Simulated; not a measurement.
**SrTe2Pb: density, localisation and related maps**

The calculation's input:

```
crystal:
  lattice:
    - [4.6799385384, 0.0, 0.0]
    - [0.0, 4.6799385384, 0.0]
    - [0.0, 0.0, 6.6492427374]
  atoms:
    - { symbol: Pb, position: [0.0, 0.0, 0.0] }
    - { symbol: Te, position: [0.0, 0.0, 0.5] }
    - { symbol: Sr, position: [0.5, 0.5, 0.5] }
    - { symbol: Te, position: [0.5, 0.5, 0.0] }
kpoints:
  mp_grid: { grid: [6, 6, 4] }
  band_path:
    path:
      - [0.0, 0.0, 0.0]
      - [0.0, 0.5, 0.0]
      - [0.5, 0.5, 0.0]
      - [0.0, 0.0, 0.5]
      - [0.0, 0.5, 0.5]
      - [0.5, 0.5, 0.5]
    npoints: 1
hamiltonian:
  xc: pbe
scf:
  occupations: { method: fermi_dirac, width: 0.02 }
  n_extra_bands: 10
magnetization:
  noncollinear: true
  spin_orbit: true
output:
  forces: true
  stress: true
  eigenvalues: true
  write_density: true
  write_potential: true
  elf: true
  volumetric_format: npy
```

Launched as:

```sh
dft run input.yaml --threads 2 --pin off --max-ram 2211MiB --backend cpu --events-out ev --progress --plain --runs-dir out
```

Below, planes, directions and counts refer to the conventional cell (a = 4.68 Å, b = 4.68 Å, c = 6.65 Å, α = 90.00°, β = 90.00°, γ = 90.00°).

Space group P4/mmm; started from the ordered alloy on rocksalt lattice prototype, which need not be the ambient phase.

Theory: DFT, PBE with spin-orbit coupling, plane waves, PAW.

The density is the valence pseudo-density of a PAW calculation; it isn't the true density close to the nuclei.

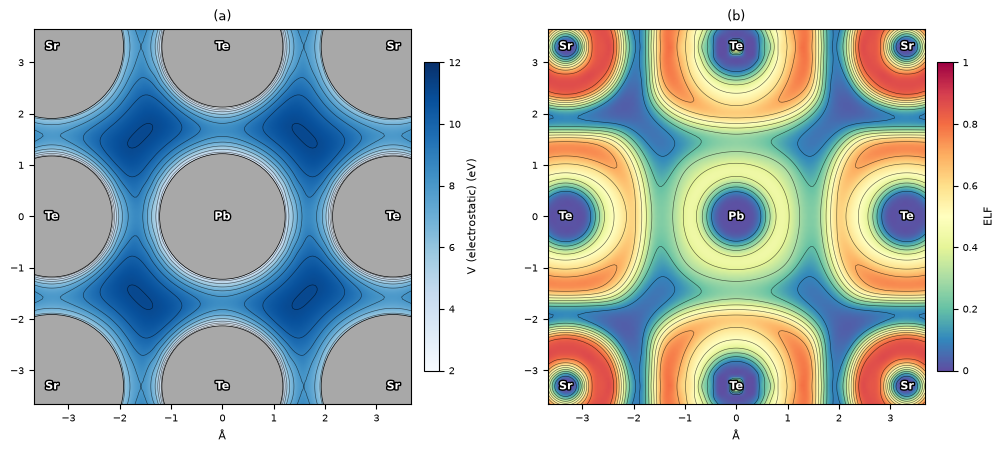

Figure 1. (a) electrostatic potential energy of an electron; (b) ELF on the (110) plane of the conventional cell. Grey discs cover the atomic cores in the potential map.

Question: What do the fields say about this system?

Answer: The section cuts through Pb, Te and Sr sites. Sr–Te (3.31 Å): the ELF peaks at about 0.75 in the valence shell of Te, 1.3 Å from its nucleus, and drops to about 0.10 between the two atoms. Te–Pb (3.31 Å): the ELF peaks at about 0.65 in the valence shell of Te, 1.3 Å from its nucleus, and drops to about 0.25 between the two atoms. The features right at Sr lie inside the PAW spheres, where the map follows smoothed inner orbitals and isn't to be read closely. Outside the cores the potential energy rises away from the atoms and is highest about 2.3 Å from the nearest atoms; its zero is arbitrary.

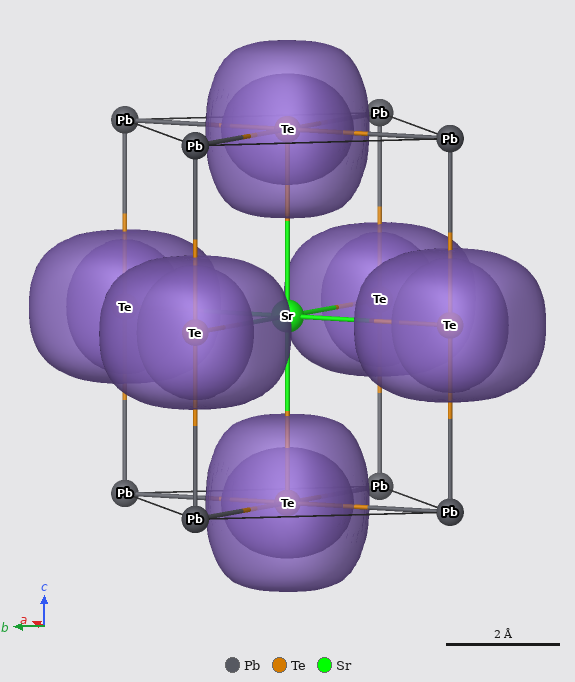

Figure 2. Isosurface of the electron localisation function at 0.6 (purple), seen at an oblique angle. Only the valence region is drawn (cores and ρ < 0.01 e/Å³ removed). Sticks mark near contacts.

Question: Where are the electrons localised?

Answer: At this value the surface marks out two regions wrapped around Te (the valence shell of each), counted in one cell of 4 atoms. Any copies at cell faces, edges or corners count once.

The run behind this (4 atoms in its input) took 52 s of wall time on 2 threads (processor not recorded). The program was a development build.
